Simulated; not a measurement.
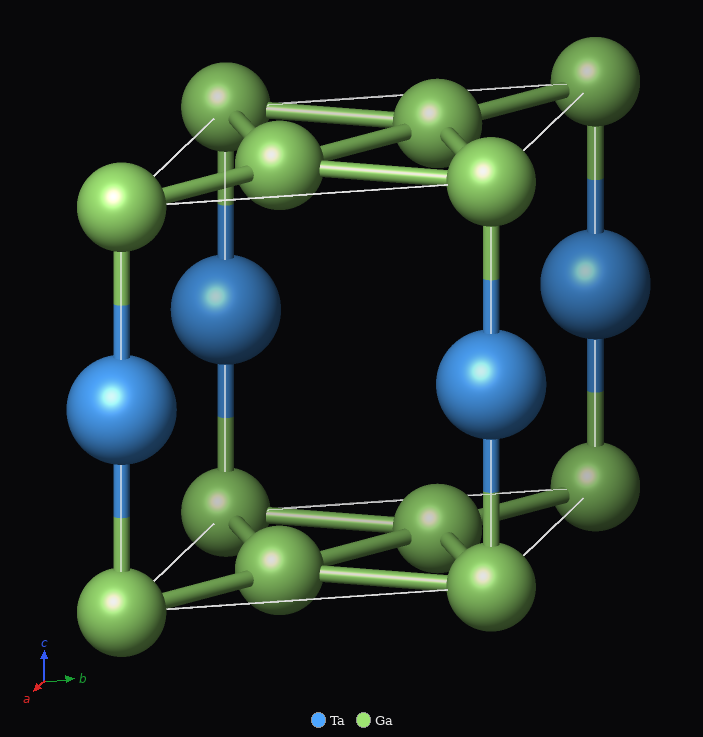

Crystal structure, ball-and-stick style, seen slightly off an axis. The lines enclose the conventional unit cell; boundary atoms appear with their images. Cell: a = 4.57 Å, b = 4.57 Å, c = 5.05 Å, α = 90.00°, β = 90.00°, γ = 120.00°.

Provenance: a random cell made by a generator, so it need not be a real form of the compound. Earlier steps of the study, as a rule a relaxation of our own, may have changed the cell and positions, so they can lie some per cent off the listed ones. It was run through an electronic-structure code as a DFT input.

### Caption:

The formula is TaGa3. Symmetry: P6/mmm (No. 191), primitive hexagonal lattice. Cell content 1 Ta, 3 Ga; Z = 1. Each Ta has two Ga in a linear arrangement at about 2.5 Å. Ga takes two kinds of site: 2c with six Ga at about 2.6 Å; 1a with six Ga and two Ta (about 2.6 Å to Ga, 2.5 Å to Ta). The bonds build a three-dimensional framework.

All computed values are from the program, DFT PBE, scalar-relativistic, plane waves, PAW. Settings: wavefunction cutoff 420 eV, k-points on a 12×12×10 grid, Gaussian smearing of 0.1 eV, no spin polarisation.

### Is it conducting or gapped at this level?

A metal: bands cross the Fermi level.

### What net charge does each kind of atom have (Bader)?

Ta +0.48 e; Ga -0.47 to -0.01 e.

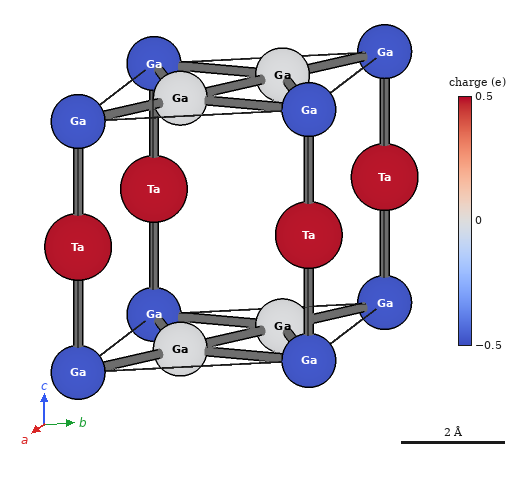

The atoms coloured by those charges. The run's cell of 4 atoms is drawn.

### Is the structure in equilibrium?

Yes. All forces vanish to within 0.01 eV/Å. The pressure is 0.0 GPa, close to zero.

Cost: the PBE single point behind this (4 atoms in its input) took 86 s on one thread of Arm Neoverse V2, with a peak memory of 0.64 GiB. The command was `dft run input.yaml --threads 1 --pin off --max-ram 2560MiB --backend cpu --events-out ev --progress --plain --runs-dir out`. The host was shared, so the time is rough. The program was a development build.
